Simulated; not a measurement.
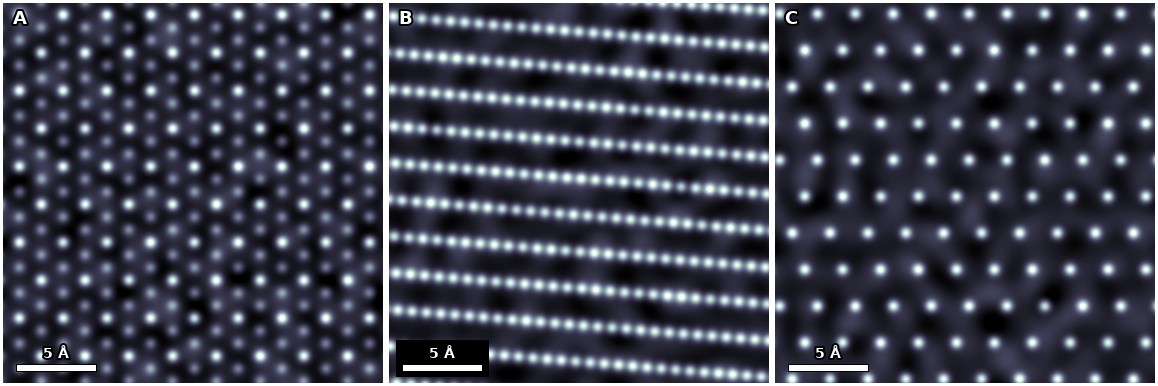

Three views of Pt (P6_3/mmc, No. 194) along different zone axes. Simulation: incoherent imaging, intensity Z^1.7 per atom, probe width 0.62 Å, thin sample. The probe carries 25 % of its weight in a tail 2.5 times as wide. The speckle of an amorphous layer was added. Atomic positions: the geometry relaxed with the program, DFT, PBE, plane waves (420 eV) with PAW, scalar-relativistic; the starting structure was generated, so it need not be a known form of this composition.

```yaml
crystal:
  lattice:
    - [2.79076, 0.00000, 0.00000]
    - [-1.39538, 2.41687, 0.00000]
    - [0.00000, 0.00000, 9.31837]
  atoms:
    - { symbol: Pt, position: [0.00000, 0.00000, 0.00000] }
    - { symbol: Pt, position: [0.00000, 0.00000, 0.50000] }
    - { symbol: Pt, position: [0.33333, 0.66667, 0.25000] }
    - { symbol: Pt, position: [0.66667, 0.33333, 0.75000] }
```

Match the panels to the zone axes [001], [100] and [310].

A is [001]: projected cell 2.79 × 2.79 Å, 120°, plane group p6mm. B is [310]: projected cell 0.91 × 9.32 Å, 90°. C is [100]: projected cell 2.42 × 9.32 Å, 90°, plane group p2mg.

The PBE relaxation behind this (4 atoms in its input) took 74 s of wall time on one thread of Intel Xeon Platinum 8259CL (Skylake/Cascade Lake). Launch command: `dft run input.yaml --threads 1 --pin off --max-ram 3584MiB --backend cpu --events-out ev --progress --plain --runs-dir out`. The host was shared with other jobs. The program was a development build.
